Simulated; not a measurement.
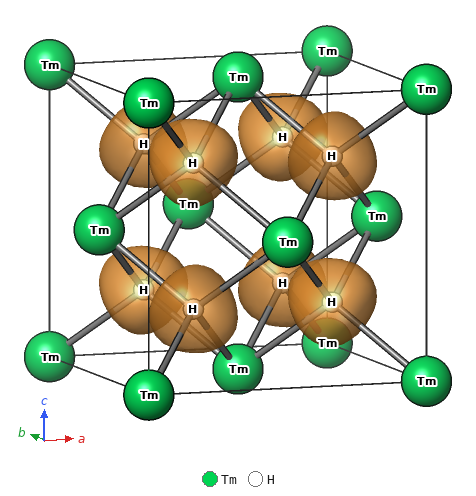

The picture shows: TmH2. Isosurface of the electron localisation function at 0.75 (orange), seen slightly off an axis. Core shells and regions of very low density are left out. Sticks mark near contacts.

Space group Fm-3m; a structure generated by program, which may or may not match a known phase; computed without spin polarisation; no Hubbard U on the f states and no spin–orbit coupling.

Level of theory: DFT PBE, scalar-relativistic, plane waves, PAW; 4f electrons in the core of a trivalent norm-conserving potential.

Core electrons are replaced by pseudopotentials, and the valence fields are smoothed inside the atomic spheres.

What do the ELF domains correspond to?

Answer. The ELF exceeds this value in eight regions around hydrogen nuclei, counted in one cell of 12 atoms. Any copies at cell faces, edges or corners count once. Along the contacts the grid gives the following. Tm–H (2.20 Å): the ELF climbs to about 1 towards the hydrogen.

Does the calculation give a band gap?

Answer. It has no gap at the Fermi level at this level of theory.

Cost: the PBE single point behind this (3 atoms in its input) needed 16 s (wall time) on one thread of Arm Neoverse V1, with a peak memory of 0.41 GiB. Launch command: `dft run input.yaml --threads 1 --pin off --max-ram 2560MiB --backend cpu --events-out ev --progress --plain --runs-dir out`. The host was shared, and the program was a development build.
